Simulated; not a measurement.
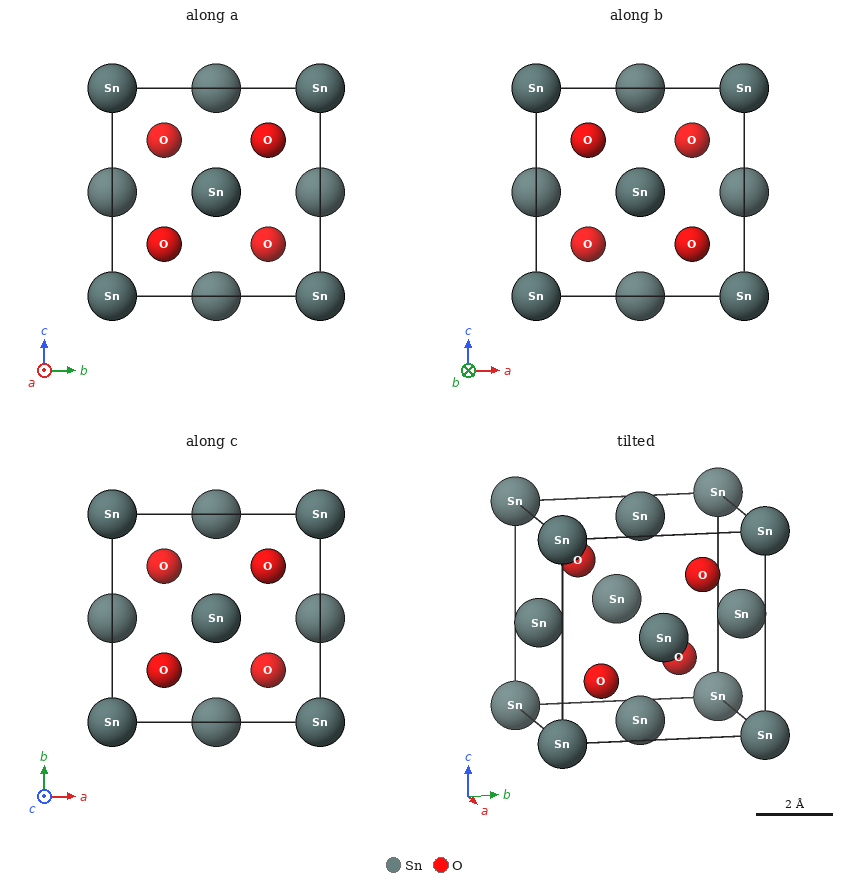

This spheres-only model is shown along the a axis, along the b axis, along the c axis and slightly off an axis. Thin lines show the conventional unit cell, with boundary atoms drawn in all their periodic places.

Lattice parameters: a = 5.4752 Å, b = 5.4752 Å, c = 5.4752 Å, α = 90.000°, β = 90.000°, γ = 90.000°.

Q: Express the structure as a CIF with its space group and independent sites.

A:
```cif
data_structure
_symmetry_space_group_name_H-M 'F -4 3 m'
_symmetry_Int_Tables_number 216
_cell_length_a 5.4752
_cell_length_b 5.4752
_cell_length_c 5.4752
_cell_angle_alpha 90.000
_cell_angle_beta 90.000
_cell_angle_gamma 90.000
_cell_volume 164.13
loop_
_atom_site_label
_atom_site_type_symbol
_atom_site_symmetry_multiplicity
_atom_site_Wyckoff_symbol
_atom_site_fract_x
_atom_site_fract_y
_atom_site_fract_z
_atom_site_occupancy
Sn1 Sn 4 a 0.0000 0.0000 0.0000 1
O1 O 4 d 0.2500 0.2500 0.7500 1
```

The structure was taken from a structure type filled with these elements by a generator (whether the compound takes this form wasn't checked). Relaxation method: DFT, PBE, PAW with the program's default frozen-core files, scalar-relativistic.

Time and hardware: the run behind this (2 atoms in its input) took 35 s of wall time on one thread of Arm Neoverse V1, with a peak memory of 0.35 GiB. Command: `dft run input.yaml --threads 1 --pin off --max-ram 2048MiB --backend cpu --events-out ev --progress --plain --runs-dir out`. The host was shared, so the time is rough. The program was a development build.
